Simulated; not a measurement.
Take the following structure.

```
Li Fe P O
1.0
    10.32440    0.00000    0.00000
     0.00000    6.00640    0.00000
     0.00000    0.00000    4.69010
Li Fe P O
4 4 4 16
Cartesian
  0.0000 0.0000 0.0000
  5.1622 0.0000 2.3450
  5.1622 3.0032 2.3450
  0.0000 3.0032 0.0000
  2.9091 1.5016 4.5701
  2.2531 4.5048 2.2250
  8.0713 1.5016 2.4651
  7.4153 4.5048 0.1200
  0.9738 1.5016 1.9695
  4.1884 4.5048 4.3146
  6.1360 1.5016 0.3755
  9.3506 4.5048 2.7206
  0.9749 1.5016 3.5043
  4.1873 4.5048 1.1593
  6.1371 1.5016 3.5308
  9.3495 4.5048 1.1858
  4.7061 1.5016 0.9876
  0.4561 4.5048 3.3326
  9.8683 1.5016 1.3575
  5.6183 4.5048 3.7025
  1.7172 0.2659 1.3407
  3.4450 5.7405 3.6857
  6.8794 2.7373 1.0044
  8.6072 3.2691 3.3494
  8.6072 5.7405 3.3494
  6.8794 0.2659 1.0044
  3.4450 3.2691 3.6857
  1.7172 2.7373 1.3407
```

Give a crystallographic description of this input.

Answer. Formula: LiFePO4. The atoms follow space group Pnma (No. 62); the Bravais lattice is primitive orthorhombic. Cell content 4 Li, 4 Fe, 4 P, 16 O; Z = 4. Li is linked to six O in a distorted octahedral arrangement at 2.07 to 2.19 Å. The Fe atoms are each bonded to six O at 2.05 to 2.25 Å. Around each P lie four O in a distorted tetrahedral arrangement at 1.53 to 1.57 Å. O takes three kinds of site: 4c with two Li, one Fe and one P (2.15 Å to Li, 2.21 Å to Fe, 1.53 Å to P); 4c with two Li, one Fe and one P (2.07 Å to Li, 2.11 Å to Fe, 1.56 Å to P); 8d with two Fe, one Li and one P (2.05 to 2.25 Å to Fe, 2.19 Å to Li, 1.57 Å to P). The bonds build a three-dimensional framework.

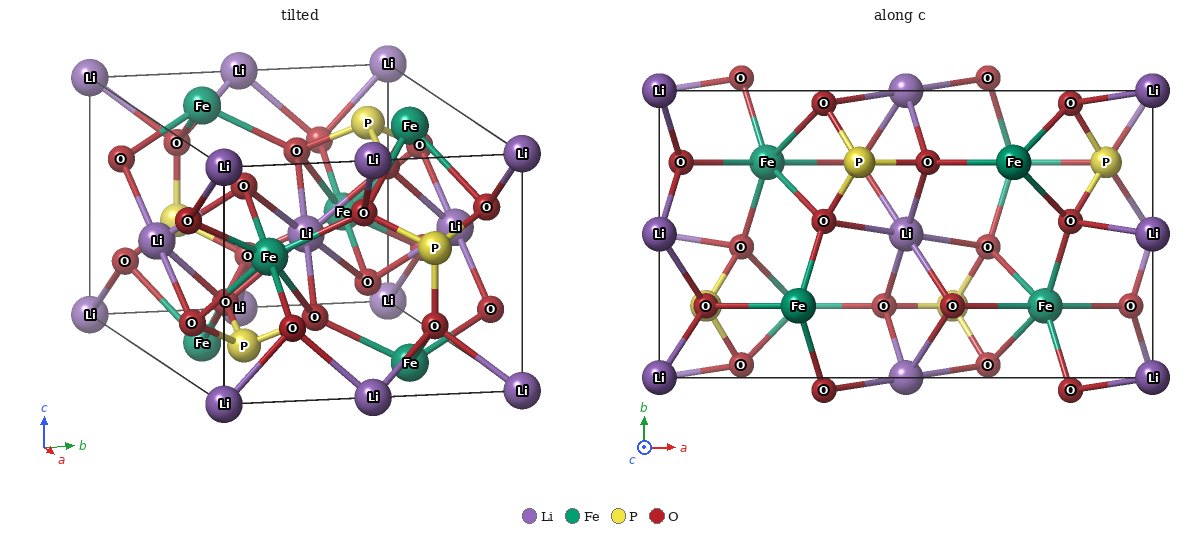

The image is a ball-and-stick drawing of a crystal, viewed slightly off an axis and along the c axis. The conventional unit cell is drawn as a box.

The model was built from a measured structure from the Crystallography Open Database. Earlier steps of the study may have refined or changed the cell and positions. It was run through an electronic-structure code as a DFT input.

The run behind this (28 atoms in its input) took 2.7 min (wall time) on 4 threads of Intel Xeon Platinum 8259CL (Skylake/Cascade Lake), with a peak memory of 2.7 GiB. The command was `dft run input.yaml --threads 4 --pin off --max-ram 8192MiB --backend cpu --events-out ev --progress --plain --runs-dir out`. The host was shared, and the program was a development build.
